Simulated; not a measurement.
System: Nd2O3.

Input

```
crystal:
  lattice:
    - [3.7682207649, 0.0, 0.0]
    - [-1.8841103825, 3.2633749095, 0.0]
    - [0.0, 0.0, 5.8024948535]
  atoms:
    - { symbol: Nd, position: [0.6666666667, 0.3333333333, 0.7549381789] }
    - { symbol: Nd, position: [0.3333333333, 0.6666666667, 0.2450618211] }
    - { symbol: O, position: [0.0, 0.0, 0.0] }
    - { symbol: O, position: [0.6666666667, 0.3333333333, 0.3529887904] }
    - { symbol: O, position: [0.3333333333, 0.6666666667, 0.6470112096] }
basis:
  ecutwfc: 660
kpoints:
  mp_grid: { grid: [6, 6, 4] }
hamiltonian:
  xc: pbe
  pseudopotentials:
    kind: paw
    paw: { Nd: "pseudopotentials/pbe/nc/lanthanide_3plus/Nd.nc.paw" }
scf:
  occupations: { method: gaussian, width: 0.02 }
output:
  forces: true
  stress: true
  eigenvalues: true
  write_density: true
  write_potential: true
  elf: true
  volumetric_format: npy
relax:
  adjacent_minimum: "off"
  f_tol: 0.01
  max_steps: 30
  cell: { stress_tol: 0.1, fix: [volume] }
```

Command:

```sh
dft run input.yaml --threads 1 --pin off --max-ram 2816MiB --backend cpu --events-out ev --progress --plain --runs-dir out
```

Below, planes, directions and counts refer to the conventional cell (a = 3.79 Å, b = 3.79 Å, c = 5.74 Å, α = 90.00°, β = 90.00°, γ = 120.00°).

The fields are those of the relaxed geometry.

Space group P-3m1; a structure from a database of computed crystals, not necessarily the ambient phase; a generated structure, not necessarily the stable one; changed on purpose from its base cell (volume × 0.91, shape and atoms relaxed); computed pressure about 14 GPa in this cell; computed without spin polarisation; no Hubbard U on the f states and no spin–orbit coupling.

Level of theory: DFT PBE, scalar-relativistic, plane waves, PAW; 4f electrons in the core of a trivalent norm-conserving potential.

Predict the valence pseudo-density and electron localisation function between the atoms.

Nd–O (2.33 Å): ρ is about 0.47 e/Å³ halfway; the ELF is about 0.20 at the midpoint; no shared electron pair shows on this line.

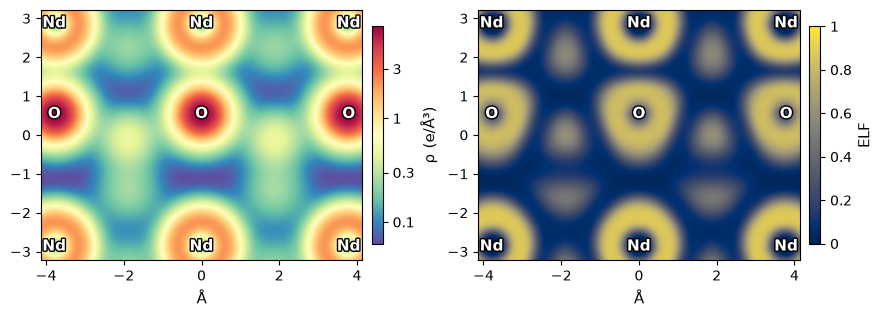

Computed valence pseudo-density and electron localisation function on the (100) plane of the conventional cell, in this order. 

In a pseudopotential calculation such maps are meaningful between the atoms, not at the nuclei.

Cost: the PBE fixed-volume relaxation behind this (5 atoms in its input) took 18 s of wall time on one thread of Intel Xeon 6975P-C (Granite Rapids), with a peak memory of 0.41 GiB. The host was shared, and the program was a development build.
